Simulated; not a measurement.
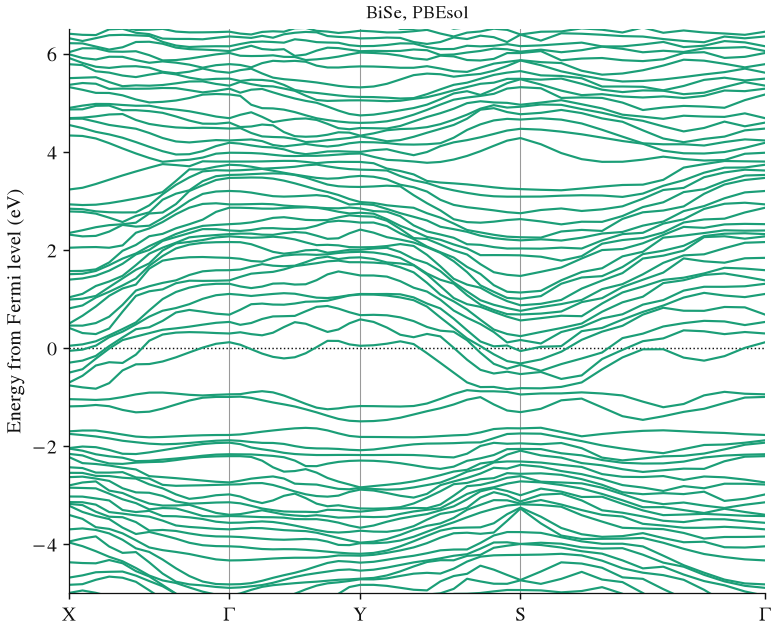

What does this figure show?

Band structure of a (210) slab cut from BiSe (Fm-3m), ended by BiSe planes, 16 atoms in the cell. Method: DFT PBEsol, scalar-relativistic, plane waves, PAW, no spin polarisation, 6×5×1 k mesh, 420 eV cutoff, Gaussian smearing of 0.1 eV. Energies are counted from the Fermi level.

A metal: bands cross the Fermi level along this path. Bands cross the Fermi level on every line of the path. At S the nearest levels lie 0.06 eV below and 0.16 eV above the Fermi level.

Spin-orbit coupling is left out, which matters for Bi.

Time and hardware: the PBEsol single point behind this (16 atoms in its input) took 6.5 min of wall time on 8 threads of Arm Neoverse V1, with a peak memory of 9.6 GiB. The host was shared, and the program was a development build.
